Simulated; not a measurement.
System: LaTe₂, space group P4/nmm (No. 129), 6 atoms in the cell, UAs2 type.

```xyz
6
Lattice="4.5517 0.0000 0.0000 0.0000 4.5517 0.0000 0.0000 0.0000 9.1934" Properties=species:S:1:pos:R:3 pbc="T T T"
La    2.2758    0.0000    2.5159
La    0.0000    2.2758    6.6775
Te    2.2758    0.0000    5.8313
Te    0.0000    2.2758    3.3621
Te    0.0000    0.0000    0.0000
Te    2.2758    2.2758    0.0000
```

Computed with an electronic-structure code: DFT PBE, spin-orbit coupling, plane waves, PAW, 6×6×4 k mesh, 420 eV cutoff, Gaussian smearing of 0.05 eV.

What will the band structure look like? The path is Γ–X–M–Γ–Z–R–A–Z|X–R|M–A.

A metal: 4 spinor bands cross the Fermi level along this path (the two partners of a degenerate pair count as two). Bands cross the Fermi level on Γ–X, X–M, M–Γ, Γ–Z, Z–R, R–A and A–Z, and not on X–R and M–A. At A the nearest levels lie 1.62 eV below and 1.35 eV above the Fermi level.

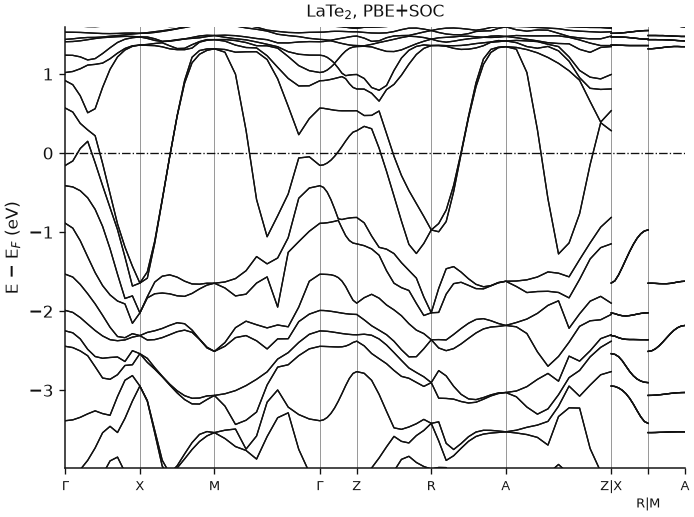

Band structure. Energies are counted from the Fermi level.

The PBE single point with spin-orbit coupling behind this (6 atoms in its input) needed 41 s of wall time on 8 threads of AMD EPYC 9R45 (Zen 5), with a peak memory of 3.8 GiB. The host was shared, and the program was a development build.
